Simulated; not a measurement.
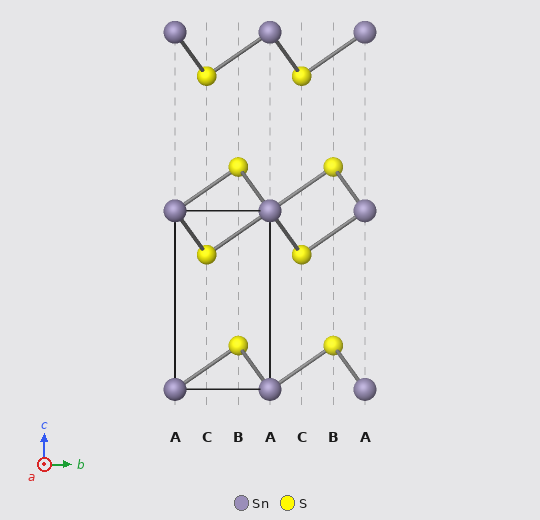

Projection along an edge of the hexagonal mesh, stacking direction c upwards. The dashed lines mark the three columns A (0, 0), B (1/3, 2/3) and C (2/3, 1/3). The sequence starts with the first layer at or above the cell's origin.

The compound is SnS₂, taken as the input geometry of an electronic-structure calculation (not necessarily at equilibrium); the starting structure was generated, so it need not be a known form of this composition.

List the layers of one repeat.

Sn(A) – S(B) – S(C) (three layers in 5.96 Å).

How are the S layers alone stacked?

S layers alone: BC, the hexagonal close-packed type.

Which positions between or in the S layers do the other atoms fill?

Sn: one octahedral site, counted in one hexagonal cell. One of the two gaps between S layers is empty, 3.03 Å wide.

What short polytype symbol fits?

Polytype symbol 1T, the symbol of a layered MX2 polytype (number of slabs in the repeat and lattice).

Run time: the HSE06 single point behind this (3 atoms in its input) took 17 s on 4 threads (processor not recorded). Command: `dft run input.yaml --threads 4 --pin off --max-ram 3686MiB --backend cpu --events-out ev --progress --plain --runs-dir out`. The program was a development build.
